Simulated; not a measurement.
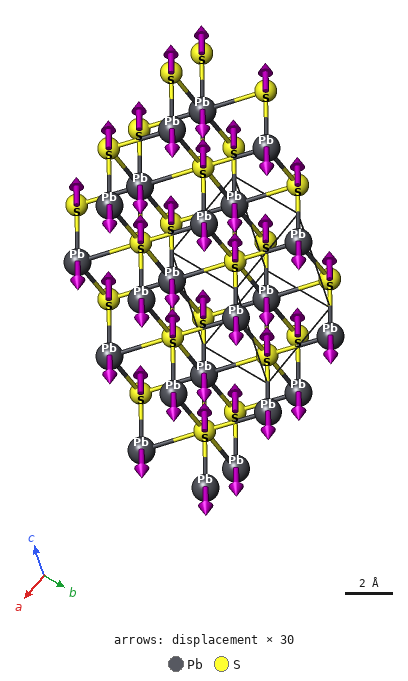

This is a relaxation of a crystal of PbS (a generated structure, set up in I4mm). The starting structure is drawn; purple arrows show the displacements (the part carried along by the change of the cell is left out), 30 times their true length.

The picture is a ball-and-stick view of the cell of the calculation, repeated 2 × 1 × 2 with one cell outlined, seen from a free direction.

Computed with DFT PBE, scalar-relativistic, plane waves, PAW. Set-up: plane-wave cutoff 420 eV; k-point mesh 12 × 12 × 12; occupations gaussian; smearing width 0.02 eV; no spin polarisation; cell relaxed at fixed volume; force threshold 0.01 eV/Å; at most 30 steps.

What did the optimiser do to the structure, and how much energy did it gain?

The largest moves relative to the cell, 0.050 Å, are those of Pb and S atoms. Largest moves by element: Pb 0.050 Å, S 0.050 Å. The drawn cell changes at constant volume: a = b = c 4.292 → 4.296 Å (+0.1 %), α 120.0° → 120.2°, β 120.0° → 120.2°, γ 90.0° → 89.6°. Some distances before and after: Pb–S 3.063 → 3.176 Å, Pb–S 3.007 → 2.919 Å. Among the angles between lasting bonds that change: S–Pb–S 178.9° → 175.1°, Pb–S–Pb 178.9° → 175.1°. The space group stays I4mm (No. 107). After 6 accepted moves (7 points after the start) the energy has fallen by 0.2 meV per cell of the calculation. Largest force component: 0.0024 eV/Å at the start, 0.00034 eV/Å at the end. Pressure: −1.47 GPa at the start and −1.27 GPa at the end. At 1 point the geometry stayed and the basis and grid were re-selected for the new cell (energy shift of less than 0.05 meV per cell of the calculation at most each time).

Time and hardware: the PBE fixed-volume relaxation behind this (2 atoms in its input) took 2 min on one thread of Arm Neoverse V1, with a peak memory of 0.45 GiB. Command: `dft run input.yaml --threads 1 --pin off --max-ram 2560MiB --backend cpu --events-out ev --progress --plain --runs-dir out`. The host was shared with other jobs. The program was a development build.
